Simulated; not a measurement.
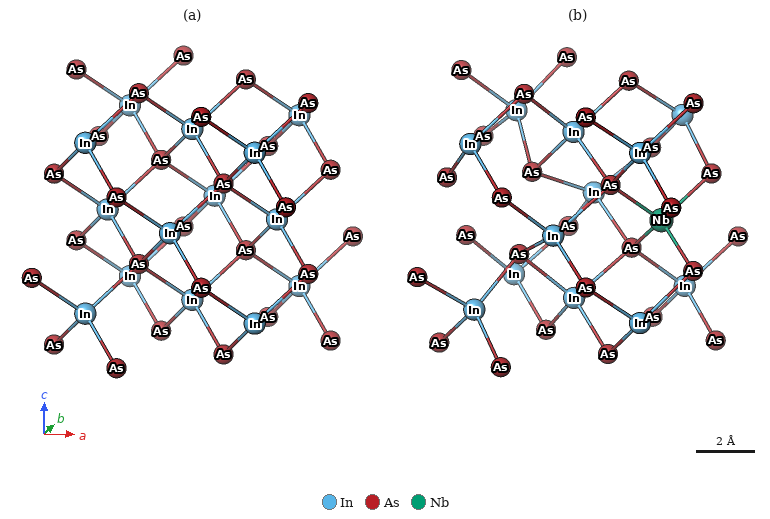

Left: perfect InAs. Right: the same region with a pair of point defects, after relaxing the atoms in a supercell of 64 sites. The picture is a ball-and-stick view of the atoms within 6.8 Å of one point, seen slightly off an axis.

Method: DFT, PBEsol, PAW, plane waves. Settings: plane-wave cutoff 420 eV; k-point mesh 1 × 1 × 1; mesh shifted by (0.25, 0.25, 0.25); no spin polarisation. Fermi-Dirac smearing of 0.01 eV. A uniform background neutralises the charged cell. The axes drawn are those of the host's conventional cell.

Question: Which defect is it?

Answer: An indium atom is replaced by niobium and an indium atom is taken out (a vacancy), the two sites 6.1 Å apart.

The charge state of the cell is +1.

Question: What does the relaxation do around it?

Answer: In the host the In atom has 4 As at 2.64 Å; the Nb atom ends with 4 As at 2.47 to 2.51 Å. Around the empty In site the host had 4 As at 2.64 Å; after relaxation the nearest atoms are 4 As at 1.98 to 2.28 Å. Of the host's atoms, an arsenic atom moves furthest from its site, by 0.66 Å.

Limits of the set-up: the cell is charged, on a uniform background, and energies carry no finite-size correction.

Cost: the PBEsol relaxation behind this (63 atoms in its input) took 16 s (wall time) on one NVIDIA GB300 GPU, with 8 threads of Arm Neoverse V2. Command: `dft run in.yaml --threads 8 --pin off --max-ram 118750MiB --runs-dir r --events-out ev --progress --plain --backend cuda --devices 0,`. The machine was shared with other jobs. The program was a development build.
